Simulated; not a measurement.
**Density-of-states calculation of NiF2 (part 1 of 2)**

NiF2 (P1, 6 atoms in the cell), computed with DFT with PBE, PAW plane waves, U = 3.18 eV, J = 0.91 eV on Ni d, spin-polarised.

The structure is a cell in which some sites were substituted by a generator. It belongs to a series of runs on one base structure; here: another self-consistent electronic state. Figures and captions count atoms from 1; the log counts them from 0 in places.

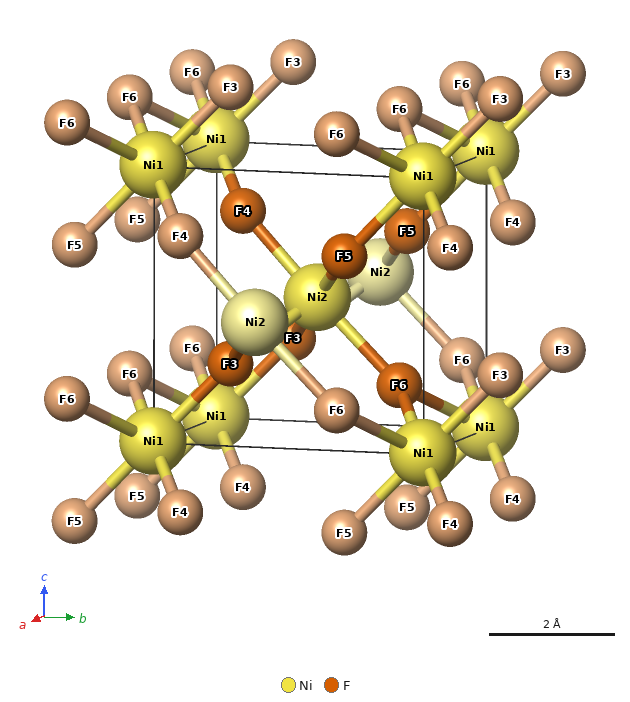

Figure 1. The structure as given in the input (ball-and-stick view of the cell of the calculation, set on other vectors, seen slightly off an axis; neighbours outside the cell are drawn fainter; atoms are numbered from 1 in the order of the input).

Key numbers

- outcome: converged
- space group (tolerance 0.01 Å): P1 (1)
- electrons treated: 64
- free energy: −14911.0954 eV
- Fermi energy: 7.939 eV
- net moment of the cell: 4.00 μB
- integrated absolute moment: 4.03 μB
- pressure: 14.40 GPa
- electronic character: gap of 2.11 eV
- largest force (length of the vector): 1.695 eV/Å
- hardware: 1 thread of an x86-64 CPU, shared host
- wall time: 26 s
- peak memory: 0.56 GiB

Gaps of Fe, Co and Ni magnets come out somewhat low on these PAW datasets. This electronic state lies 11 meV per atom above the lowest one found.

Input file
```yaml
crystal:
  lattice:
    - [4.41913, -0.039201, 0.007464]
    - [-0.038774, 4.4733, -0.007406]
    - [-0.365902, -0.002086, 3.340104]
  atoms:
    - { symbol: Ni, position: [0.998353, 0.007731, 0.009285], spin: 2.0 }
    - { symbol: Ni, position: [0.493171, 0.50373, 0.515837], spin: 2.0 }
    - { symbol: F, position: [0.291569, 0.302339, 0.035797], spin: 0.0 }
    - { symbol: F, position: [0.201848, 0.797897, 0.449317], spin: 0.0 }
    - { symbol: F, position: [0.695217, 0.700283, 0.954653], spin: 0.0 }
    - { symbol: F, position: [0.804315, 0.200955, 0.546081], spin: 0.0 }
kpoints:
  mp_grid: { grid: [4, 4, 5], shift: [0.5, 0.0, 0.5] }
magnetization:
  spin_polarized: true
scf:
  occupations: { method: fermi_dirac }
  lower_state_search: "off"
  max_iter: 200
hamiltonian:
  pseudopotentials: { kind: paw }
  xc: pbe
  hubbard:
    projectors: all-electron-ortho-atomic
    sites: [{ species: Ni, l: d, u: 3.18, j: 0.91 }]
basis:
  ecutwfc: 420
  fft_grid_basis: typed
output:
  forces: true
  stress: true
  eigenvalues: true
  populations: true
  elf: true
  write_potential: true
  volumetric_format: npy
  dos:
    e_range: [-12, 8]
    de: 0.05
    projected: { site_lists: { F: [F], Ni: [Ni] } }
  write_density: true
checkpoint:
  read: saved_state
```

Launch command:
```bash
dft run input.yaml --threads 1 --pin off --max-ram 2560MiB --backend cpu --events-out ev --progress --plain --runs-dir out
```

The program's output
```
Warning: checkpoint.read: basis.xc_grid differs: saved 1, current 2 (points along each axis for each point of the dense box; where the key is left out runs that use forces, runs that use the stress, dielectric runs by a finite field, finite-displacement phonons, runs of phonons.displacement_patterns under a GGA or a meta-GGA, phonons by method: dfpt, dielectric runs by the response, runs on support functions, runs on PAW files under a meta-GGA or a hybrid on one, runs at kind: all_electron or under a hybrid on a GGA, runs under a text's formulas of a gradient, and runs on PAW files that evaluate rPW86 or Becke's exchange or LYP's correlation can take a finer level, which can go by the root key accuracy; a number is taken as typed: the saved number, typed, holds this deck to the state's level, where the deck is accepted there); the SCF iterates at this deck's level from the saved density; a trajectory continued from that state goes on on another energy surface; basis.xc_grid: 1, typed and accepted, keeps it on the saved one
Ni: projections on atomic orbitals take those of the free atom [Ne] 3s2 3p6 3d8 4s2, of charge +0.00 (hamiltonian.pseudopotentials.projection_atoms); the dataset's partial waves leave at most 1.6e-6 of an orbital's norm unspanned inside its sphere
F: projections on atomic orbitals take those of the free atom [He] 2s2 2p5, of charge +0.00 (hamiltonian.pseudopotentials.projection_atoms); the dataset's partial waves leave at most 1.6e-8 of an orbital's norm unspanned inside its sphere
Engine: dft, x86_64-unknown-linux-gnu
Pseudopotentials: kind: paw
Pseudopotential: Ni, paw, valence charge 18, recommended cutoff 420 eV (normal), Ni.paw
Pseudopotential: F, paw, valence charge 7, recommended cutoff 420 eV (normal), F.paw
Functional definition: PBE
  parameter kappa = 0.804
  parameter beta = 0.06672455060314922
  exchange = pbe_x(kappa = kappa, mu = beta*pi^2/3)
  correlation = pbe_c(beta = beta)
Crystal: 6 atoms, lattice volume = 66.034 Å³
Basis set: ecut = 420 eV, 1303 PW (Γ), exchange–correlation on 60×60×48 points (8 copies of the dense FFT grid, shifted against one another)
Bands: 41, of which v1, the nominal top of the filled ones, is band 32 counted from 1 (31 counted from 0)
Symmetry: 1 space group operations
Space group: P1 (ITA 1), of the structure as read, at distance tolerance 4.0e-5 Å
Magnetic group: BNS 1.1 (UNI 1), of the structure as read, at distance tolerance 4.0e-5 Å
k-points: 40 of 80 (time reversal used)
Non-local potential: Ni, projectors of the file, l = 0: 3, l = 1: 2, l = 2: 3, l = 3: 1
Non-local potential: F, projectors of the file, l = 0: 2, l = 1: 2, l = 2: 1
PAW form: soft (Blöchl's): semilocal exchange-correlation on the pseudo side does not see the compensation charge
PAW one-centre angular grid: Ni, 590 points (default); XC on 64 Gauss nodes
PAW one-centre angular grid: F, 110 points (default); XC on 64 Gauss nodes
Initial density: read from a saved state, or passed on in memory by an earlier SCF of this step, an earlier step, the calling program or the single point that the run made first
Starting moments: Σ|m| = 4 μB on 2 of 6 sites; this step starts from the density that it was given
Initial wavefunctions: pseudopotential atomic-orbital guess
Functional: x = pbe(κ = 0.804, μ = 0.2195149727645171), c = pbe(β = 0.06672455060314922)
iter 1 solved again at ethr=1.13e-4 eV; its pass at ethr=3.10e-3 eV (dr2=7.22e-2 eV) is discarded
SCF iter   1: F=—  HF=-14909.571742 eV  |F-HF|=—  |Δ(HF+E_count)|=         —  Δρ=4.33e-2 (↑6.99e-3 ↓4.33e-2)  dr2=7.21e-2  dr2_m=2.87e-1  M=4.000 μB ∫|m|=4.113 μB  β_m=1.00  ethr=1.13e-4  ⟨swp⟩=1.2  Hψ=14961  notcnv=0
preconditioner: auto → Resta (q_TF=auto, 2.714 Å⁻¹)  ε∞=4.9  [insulator: Δε(μ)=2.122 eV  Ē_g=15.937 eV  σ=0.100 eV  W_gap=1.00  n_scr=22 (ndim 8)  ℏωp=31.7 eV  f_vac=0.140  D(μ)=0.00/eV (n_scr^D=0)  ε∞_Penn≈4.9]
spin=Collinear: Resta preconditioning applied to the charge; magnetization (m = ρ↑ − ρ↓) channel mixes plain (no charge-response kernel on spin).
SCF iter   2: F=—  HF=-14910.578314 eV  |F-HF|=—  |Δ(HF+E_count)|=    1.01e0  Δρ=1.63e-2 (↑1.63e-2 ↓1.52e-2)  dr2=3.64e-2  dr2_m=1.87e-3  M=4.000 μB ∫|m|=4.036 μB  β_m=1.00  ethr=1.13e-4  ⟨swp⟩=3.3  Hψ=6825  notcnv=0  defer=1
SCF iter   3: F=—  HF=-14911.092976 eV  |F-HF|=—  |Δ(HF+E_count)|=   5.15e-1  Δρ=1.01e-3 (↑1.01e-3 ↓7.96e-4)  dr2=5.03e-4  dr2_m=3.43e-5  M=4.000 μB ∫|m|=4.034 μB  β_m=0.30  ethr=5.69e-5  ⟨swp⟩=2.2  Hψ=5835  notcnv=0  defer=10
SCF iter   4: F=—  HF=-14911.094919 eV  |F-HF|=—  |Δ(HF+E_count)|=   1.94e-3  Δρ=5.43e-4 (↑5.43e-4 ↓3.95e-4)  dr2=1.57e-4  dr2_m=1.92e-5  M=4.000 μB ∫|m|=4.034 μB  β_m=0.30  ethr=7.87e-7  ⟨swp⟩=2.5  Hψ=5589  notcnv=0  defer=10
SCF iter   5: F=—  HF=-14911.095292 eV  |F-HF|=—  |Δ(HF+E_count)|=   3.73e-4  Δρ=2.19e-4 (↑2.19e-4 ↓1.87e-4)  dr2=2.64e-5  dr2_m=1.02e-5  M=4.000 μB ∫|m|=4.034 μB  β_m=0.30  ethr=2.45e-7  ⟨swp⟩=2.0  Hψ=4815  notcnv=0  defer=10
SCF iter   6: F=—  HF=-14911.095378 eV  |F-HF|=—  |Δ(HF+E_count)|=   8.67e-5  Δρ=1.24e-4 (↑1.13e-4 ↓1.24e-4)  dr2=9.45e-6  dr2_m=5.88e-6  M=4.000 μB ∫|m|=4.034 μB  β_m=0.30  ethr=4.13e-8  ⟨swp⟩=2.5  Hψ=4821  notcnv=0  defer=10
Mixer restart at iter 6: flushing history
spin-set hold released at iteration 6 (site moments contracting): the magnetisation degrees of freedom join the quasi-Newton model from the next iteration; the mixer history was flushed
SCF iter   7: F=—  HF=-14911.095390 eV  |F-HF|=—  |Δ(HF+E_count)|=   1.14e-5  Δρ=9.24e-5 (↑8.85e-5 ↓9.24e-5)  dr2=5.66e-6  dr2_m=3.50e-6  M=4.000 μB ∫|m|=4.034 μB  β_m=0.65  ethr=1.48e-8  ⟨swp⟩=1.1  Hψ=3332  notcnv=0  defer=10
SCF iter   8: F=—  HF=-14911.095408 eV  |F-HF|=—  |Δ(HF+E_count)|=   1.79e-5  Δρ=3.45e-5 (↑1.17e-5 ↓3.45e-5)  dr2=8.35e-7  dr2_m=1.47e-7  M=4.000 μB ∫|m|=4.034 μB  β_m=0.72  ethr=8.84e-9  ⟨swp⟩=2.0  Hψ=5281  notcnv=0  defer=10
SCF iter   9: F=—  HF=-14911.095409 eV  |F-HF|=—  |Δ(HF+E_count)|=   1.29e-6  Δρ=2.35e-5 (↑7.45e-6 ↓2.35e-5)  dr2=1.13e-7  dr2_m=8.42e-8  M=4.000 μB ∫|m|=4.034 μB  β_m=0.86  ethr=1.30e-9  ⟨swp⟩=2.0  Hψ=4985  notcnv=0  defer=10
SCF iter  10: F=—  HF=-14911.095410 eV  |F-HF|=—  |Δ(HF+E_count)|=   1.19e-6  Δρ=1.83e-5 (↑8.41e-6 ↓1.83e-5)  dr2=1.30e-7  dr2_m=3.73e-8  M=4.000 μB ∫|m|=4.034 μB  β_m=0.93  ethr=1.56e-10  ⟨swp⟩=9.1  Hψ=22326  notcnv=0
SCF iter  11: F=—  HF=-14911.095411 eV  |F-HF|=—  |Δ(HF+E_count)|=   5.88e-7  Δρ=1.50e-5 (↑1.04e-5 ↓1.50e-5)  dr2=1.92e-7  dr2_m=1.69e-8  M=4.000 μB ∫|m|=4.034 μB  β_m=0.95  ethr=1.77e-10  ⟨swp⟩=2.0  Hψ=5810  notcnv=0
SCF iter  12: F=-14911.095411 eV  HF=-14911.095411 eV  |F-HF|=1.03e-8  |Δ(HF+E_count)|=   3.82e-7  Δρ=7.56e-6 (↑5.12e-6 ↓7.56e-6)  dr2=5.05e-8  dr2_m=3.68e-9  M=4.000 μB ∫|m|=4.034 μB  ethr=1.56e-10  ⟨swp⟩=5.2  Hψ=19762  notcnv=0
SCF 1 converged in 12 iterations: F = -14911.095411 eV  dr2 = 5.05e-8
  greatest PAW one-centre occupation: 1.002 electrons in one spin orbital (limit 2), on the Ni atom at site 0 (counted from 0), in its partial waves of l = 1
```

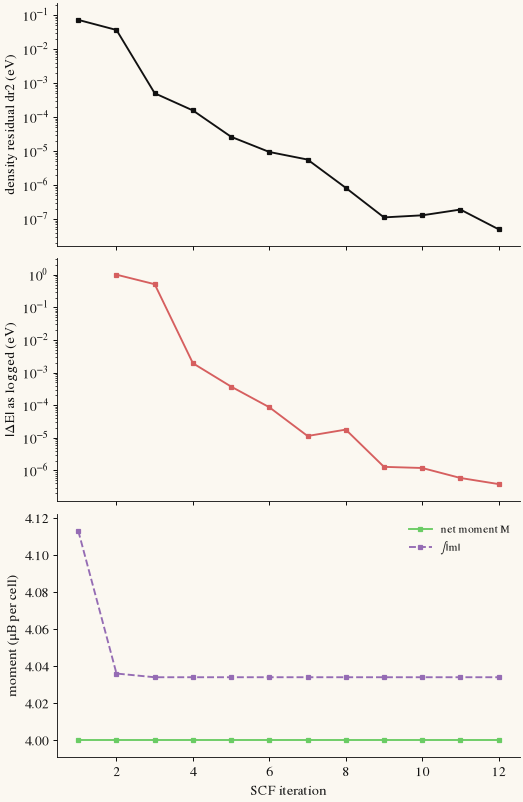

Figure 2. Convergence of the self-consistent field: density residual dr2, size of the energy change and magnetic moment against the SCF iteration. The residual falls almost steadily, with no more than small rises. The net moment stays at 4.0 μB per cell.

```
SCF converged after 12 iterations
Magnetization: 4.0000 μB (34.0000 up, 30.0000 down)
Absolute magnetization: 4.0301 μB (∫|ρ↑−ρ↓|, with the PAW one-centre terms)
Spin contamination: 0.0028 ħ² per cell (⟨S²⟩ above its minimum at these occupations)
Per-site moments (μB) at R_I (Å): [(1.6590409816476321, 0.7537597142947945), (1.6693454591881085, 0.7640913618552718), (0.09516024012606135, 0.7537597142947945), (0.09396274959538445, 0.7648186243767409), (0.09295042921947727, 0.7640913618552718), (0.09623079070218175, 0.7878943886328337)]
Free energy (F): -14911.095411 eV
Harris-Foulkes:  -14911.095411 eV  (|F-HF|=1.03e-8)
Internal energy: -14911.095399 eV  (E = F + TS)
E sigma→0 (E₀):  -14911.095405 eV
Entropy (-TS):   -0.000012 eV (-0.002 meV/atom)
Fermi energy:    7.938708 eV
--- Per-component energies (eV) ---
  E_band       = -1057.706053
  E_kinetic    = 1375.525981
  E_local      = -11225.255999  (includes V_loc(G=0)·N_el)
  E_nonlocal   = 1582.767022
  E_hartree    = 4583.548238
  E_xc         = -481.665249
  E_vxc        = -618.232224  (∫ρ·V_xc dr)
  E_hubbard    = -0.174382  (on-site DFT+U / exact-exchange correction)
  E_vhub       = -18.994460  (the Hubbard potential's part of the band-sum identity)
  E_paw        = -4067.460382  (= ΣΔE_a)
  E_vpaw       = -1320.618461  (= ΣTr[D̂ρ^β])
  E_aug_tail   = 0.008972  (compensation charges beyond the density's cutoff)
  E_ewald      = -6678.389601
  E_smearing   = -0.000012  (= −TS)
  E_closure    = 0.000000  (closes the sum)
  Σ components = -14911.095411   (vs F -14911.095411, Δ=0.00e0)
--- DFT+U+J on-site energies (Liechtenstein; fll double counting; per corrected site; eV) ---
  site 0 (l=d): U=3.1800  J=0.9100  Tr N=8.2142  E_int=81.825278  E_dc=81.909497  E_U=-0.084219
  site 1 (l=d): U=3.1800  J=0.9100  Tr N=8.2137  E_int=81.807351  E_dc=81.897514  E_U=-0.090163
--- Forces (eV/Å), atoms counted from 1 ---
  atom   1  Ni    -0.65583688    -0.65621082    -0.14928603
  atom   2  Ni     0.24786306    -1.09837537    -0.84031533
  atom   3  F      1.24361956     1.04454932    -0.48387428
  atom   4  F     -0.71308024     0.63054337     1.03825345
  atom   5  F     -0.07352240     0.04679210     1.52467826
  atom   6  F     -0.04902420     0.03271122    -1.08948632
  max |Σ_I F_I| component: 3.03e-5 eV/Å
```
